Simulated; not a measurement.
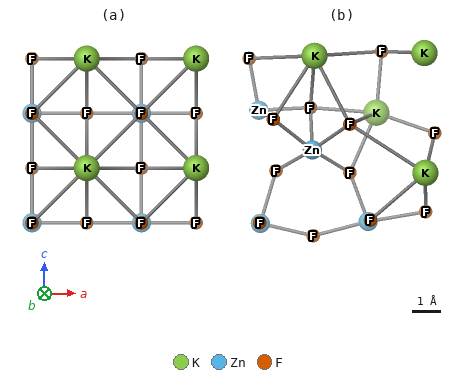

Left: perfect KZnF$_{3}$. Right: the same region with a pair of point defects, after relaxing the atoms in a supercell of 40 sites. A ball-and-stick model of the atoms within 5.1 Å of one point, in a slice 5.0 Å thick across the line of sight, seen along the b axis.

Method: DFT, PBEsol, PAW, plane waves. Settings: plane-wave cutoff 420 eV; k-point mesh 1 × 1 × 1; mesh shifted by (0.25, 0.25, 0.25); no spin polarisation. Fermi-Dirac smearing of 0.01 eV. The axes drawn are those of the host's conventional cell.

What kind of defect was made?

Answer. A zinc atom is replaced by potassium and a potassium atom is replaced by zinc, the two sites 3.5 Å apart.

The charge state of the cell is 0.

How does the lattice respond?

Answer. In the host the Zn atom has 6 F at 2.03 Å; the K atom ends with 6 F at 2.28 to 2.46 Å. In the host the K atom has 12 F at 2.87 Å; the Zn atom ends with 5 F at 1.93 to 2.14 Å. Of the host's atoms, a fluorine atom moves furthest from its site, by 0.87 Å. The K atom itself moves about 0.26 Å from where it was put, the exact value depending on how a shift of the host is counted. The Zn atom itself moves about 1.03 Å from where it was put, the exact value depending on how a shift of the host is counted.

Limits of the set-up: the periodic images lie only 8.1 Å apart, so the values are limited by the cell's size.

Cost: the PBEsol relaxation behind this (40 atoms in its input) took 19 s on 8 threads of Intel Xeon 6975P-C. Launch command: `dft run in.yaml --threads 8 --pin off --max-ram 13300MiB --runs-dir r --events-out ev --progress --plain`. The machine was shared, and the program was a development build.
